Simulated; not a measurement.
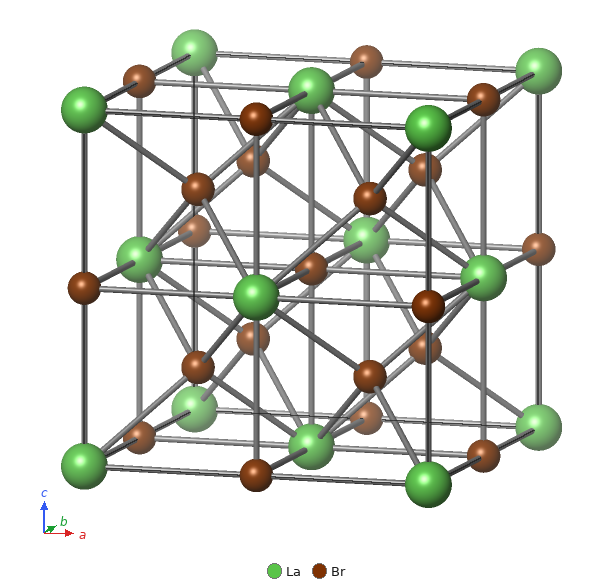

We look at a ball-and-stick model of the crystal slightly off an axis. The lines enclose the conventional unit cell; boundary atoms appear with their images.

LaBr₃, D0₃ (BiF₃ or Fe₃Al type), space group Fm-3m (No. 225), a = 7.583 Å, b = 7.583 Å, c = 7.583 Å, α = 90.00°, β = 90.00°, γ = 90.00°. The structure was taken from a structure type filled with these elements by a generator (whether the compound takes this form wasn't checked). Earlier steps of the study, as a rule a relaxation of our own, may have changed the cell and positions, so they can lie some per cent off the listed ones. It was the input of a calculation with the program.

This one geometry was computed with an electronic-structure code (DFT, plane waves, PAW) at six levels of theory: HSE06, PBEsol, PBE with spin-orbit coupling, r2SCAN, LDA and PBE.

### Which level gives the highest pressure at this volume, and what does that say about its equilibrium volume?

Highest: PBE with spin-orbit coupling (0.0 GPa), r2SCAN (-0.3 GPa) and PBE (0.0 GPa), which points to the largest equilibrium volume. Lowest, with the smallest volume: LDA (-4.7 GPa). Levels within 0.5 GPa of each other can't be told apart.

### How does the band gap change with the level of theory?

PBE with spin-orbit coupling: a gap of 1.67 eV on the k-mesh; LDA: a gap of 1.75 eV on the k-mesh; PBE: a gap of 1.79 eV on the k-mesh; PBEsol: a gap of 1.81 eV on the k-mesh; r2SCAN: a gap of 2.16 eV on the k-mesh; HSE06: a gap of 2.86 eV on the k-mesh.

### Collect the results in a table.

| level | cutoff (eV) | k-mesh of the run's cell | gap (eV) | pressure (GPa) |
| --- | --- | --- | --- | --- |
| HSE06 | 420 | 4×4×4 | 2.86 | -0.9 |
| PBEsol | 420 | 8×8×8 | 1.81 | -3.0 |
| PBE with spin-orbit coupling | 420 | 8×8×8 | 1.67 | 0.0 |
| r2SCAN | 500 | 8×8×8 | 2.16 | -0.3 |
| LDA | 420 | 8×8×8 | 1.75 | -4.7 |
| PBE | 420 | 8×8×8 | 1.79 | 0.0 |

Gaps are taken on the k-mesh or band path of each run.

Wall-clock times with 4 atoms in the input: PBE single point, 1.6 s; LDA single point, 2.4 s; PBEsol single point, 2.6 s; r2SCAN single point, 6.6 s; HSE06 single point, 23 s; PBE single point with spin-orbit coupling, 29 s. They ran on 2 threads of Arm Neoverse V2. Launch command: `dft run input.yaml --threads 2 --pin off --max-ram 2662MiB --backend cpu --events-out ev --progress --plain --runs-dir out`. Each time covers all that its run computed. The hosts were shared with other jobs. The program was a development build.
